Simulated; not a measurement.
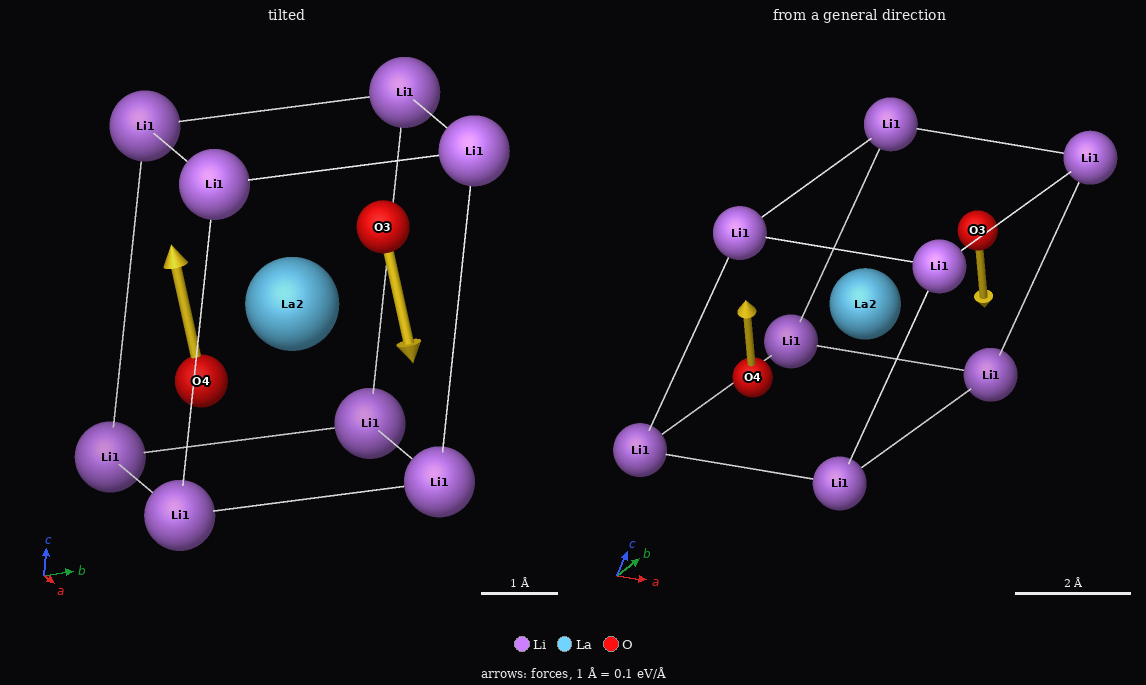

Spheres-only drawing of the structure, looking slightly off an axis and from a general direction. The cell (the run's own, in a reduced setting) is drawn as a box. The arrows are the computed forces on the atoms.

System: LiLaO2. The numbers come from DFT, HSE06, plane waves, PAW, using a cutoff energy of 420 eV, k-points about 0.34 Å⁻¹ apart, no spin polarisation.

Judging by the arrows, is the geometry relaxed?

Answer. No. The atoms still feel forces of up to about 0.16 eV/Å, above a usual threshold of 0.01 to 0.03 eV/Å.

Find the atom with the largest force.

Answer. O3 and O4, about 0.16 eV/Å.

Its origin is a structure type filled with these elements by a generator (whether the compound takes this form wasn't checked). The cell was then strained or its atoms displaced on purpose. The program was used for an electronic-structure calculation on it.

Time and hardware: the HSE06 single point behind this (4 atoms in its input) took 3.6 min on 4 threads of Arm Neoverse N1. The host was shared with other jobs. The program was a development build.
